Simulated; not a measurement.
Consider Zr$_{16}$TeO$_{31}$ (cell with a defect).

```
CELL_PARAMETERS angstrom
-5.28340 5.07467 5.10111
5.28340 -5.07467 5.10111
5.28340 5.07467 -5.10111
ATOMIC_POSITIONS crystal
Zr 0.72864 0.36764 0.33700
Zr 0.23370 0.88782 0.39654
Zr 0.24171 0.38364 0.88293
Zr 0.74033 0.87918 0.87758
Zr 0.50618 0.63377 0.39895
Zr 0.99434 0.13047 0.40267
Zr 0.07429 0.65989 0.96931
Zr 0.50244 0.13279 0.88700
Zr 0.25274 0.61128 0.61693
Zr 0.74990 0.10726 0.61778
Zr 0.75632 0.60914 0.11280
Zr 0.25432 0.10285 0.11368
Zr 0.44644 0.33476 0.58772
Zr 0.97737 0.84658 0.59900
Zr 0.98888 0.34565 0.09840
Zr 0.50750 0.86348 0.10571
O 0.46728 0.35372 0.33888
O 0.96820 0.86686 0.35735
O 0.98225 0.36736 0.85258
O 0.48156 0.86386 0.84194
Te 0.79160 0.55270 0.66619
O 0.26129 0.99547 0.64972
O 0.27172 0.50148 0.14775
O 0.77312 0.99748 0.14273
O 0.35443 0.74988 0.47727
O 0.82470 0.23150 0.45906
O 0.87787 0.76798 0.01077
O 0.35381 0.25155 0.98070
O 0.49276 0.60211 0.62748
O 0.01408 0.11465 0.64520
O 0.03211 0.61963 0.16673
O 0.51589 0.10944 0.12140
O 0.51207 0.12040 0.54126
O 0.02447 0.62783 0.50137
O 0.01936 0.11722 0.01880
O 0.52509 0.62660 0.01937
O 0.24568 0.37396 0.64543
O 0.75902 0.88070 0.64815
O 0.76567 0.37386 0.12769
O 0.29924 0.89937 0.18281
O 0.08430 0.36444 0.34772
O 0.60416 0.87308 0.35299
O 0.57289 0.36879 0.84388
O 0.12991 0.88791 0.86230
O 0.20649 0.11529 0.35124
O 0.71029 0.61392 0.33518
O 0.72897 0.12567 0.86043
O 0.24264 0.63710 0.87164
```

Computed pressure about 7 GPa in this cell.

All numbers below come from an electronic-structure code, DFT, r2SCAN, plane-wave PAW, default files, scalar-relativistic.

Predict the valence pseudo-density and electron localisation function between the atoms.

Zr–Te (2.56 Å): ρ is about 0.62 e/Å³ halfway; the ELF is about 0.65 at the midpoint.
Zr–O (2.05 Å): the density is about 0.77 e/Å³ at the midpoint; the ELF peaks at about 0.80 in the valence shell of O, 0.6 Å from its nucleus, and drops to about 0.25 between the two atoms: no localised pair shows between them.
Zr–O (2.08 Å): the density is about 0.71 e/Å³ at the midpoint; the ELF peaks at about 0.85 in the valence shell of O, 0.6 Å from its nucleus, and drops to about 0.25 between the two atoms: no shared electron pair shows on this line.
Zr–O (2.14 Å): ρ is about 0.61 e/Å³ halfway; the ELF peaks at about 0.85 in the valence shell of O, 0.6 Å from its nucleus, and drops to about 0.20 between the two atoms (no localised pair shows between them).

Does the calculation make it a metal, or give it a gap?

It is gapped, with a Kohn–Sham gap of 2.6 eV on the k-point mesh, an upper bound to the gap of this method.

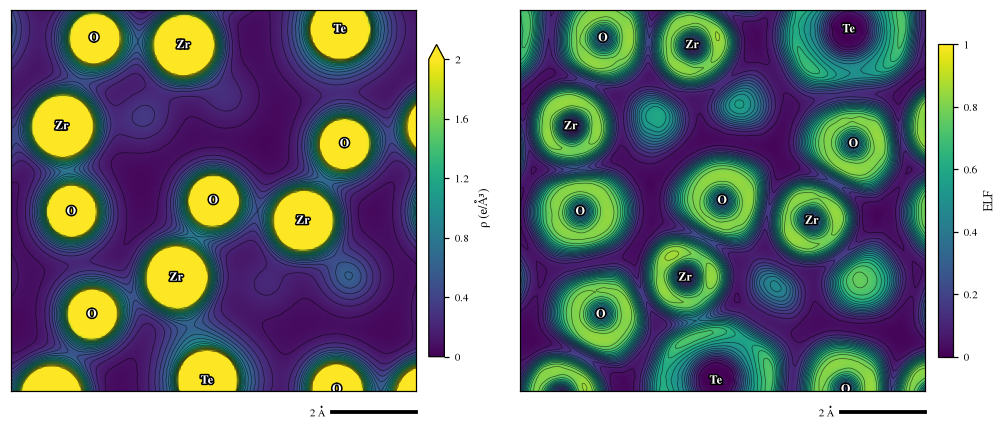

Computed valence pseudo-density and electron localisation function on the (101̄) plane of the calculation cell, in this order. Atoms just off the plane (O, 0.9 Å away) can leave unmarked features too.

In a PAW calculation such maps are meaningful between the atoms, not at the nuclei.

Time and hardware: the run behind this (48 atoms in its input) took 1.9 min on 4 threads of Intel Xeon Platinum 8488C (Sapphire Rapids), with a peak memory of 5.4 GiB. Launch command: `dft run input.yaml --threads 4 --pin off --max-ram 8192MiB --backend cpu --events-out ev --progress --plain --runs-dir out`. The host was shared with other jobs. The program was a development build.
